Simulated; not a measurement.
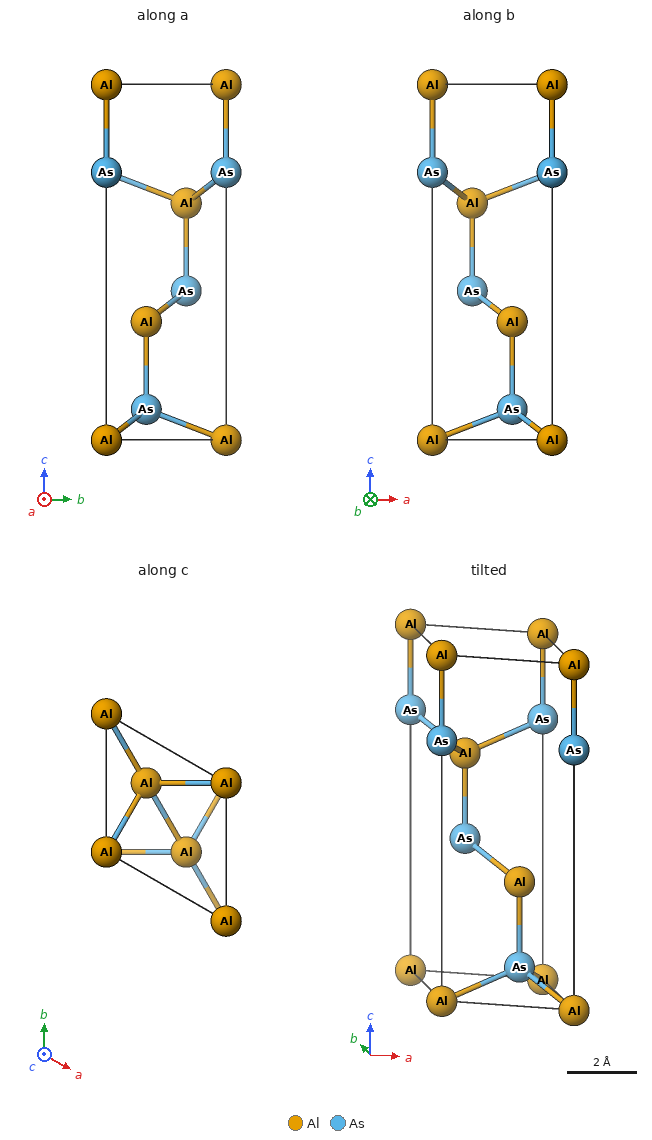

This ball-and-stick model is shown along the a axis, along the b axis, along the c axis and slightly off an axis. The frame is the conventional unit cell; atoms at its boundary are shown with their periodic copies.

Lattice parameters: a = 4.0148 Å, b = 4.0148 Å, c = 10.3260 Å, α = 90.000°, β = 90.000°, γ = 120.000°.

Q: Convert the drawing into a CIF in P1 with every atom of the cell, with free fractional coordinates to two decimals.

A:
```cif
data_structure
_symmetry_space_group_name_H-M 'P 1'
_symmetry_Int_Tables_number 1
_cell_length_a 4.0148
_cell_length_b 4.0148
_cell_length_c 10.3260
_cell_angle_alpha 90.000
_cell_angle_beta 90.000
_cell_angle_gamma 120.000
_cell_volume 144.15
loop_
_atom_site_label
_atom_site_type_symbol
_atom_site_fract_x
_atom_site_fract_y
_atom_site_fract_z
_atom_site_occupancy
Al1 Al 0.6667 0.3333 0.33 1
As1 As 0.6667 0.3333 0.09 1
Al2 Al 0.3333 0.6667 0.66 1
As2 As 0.3333 0.6667 0.42 1
Al3 Al 0.00 0.00 0.00 1
As3 As 0.00 0.00 0.75 1
```

The structure comes from a structure type filled with these elements by a generator (whether the compound takes this form wasn't checked). The cell was then strained or its atoms displaced on purpose. It was run through an electronic-structure code as a DFT input.

Time and hardware: the PBE single point behind this (2 atoms in its input) needed 5.6 s on 2 threads (processor not recorded). The command was `dft run input.yaml --threads 2 --pin off --max-ram 2211MiB --backend cpu --events-out ev --progress --plain --runs-dir out`. The program was a development build.
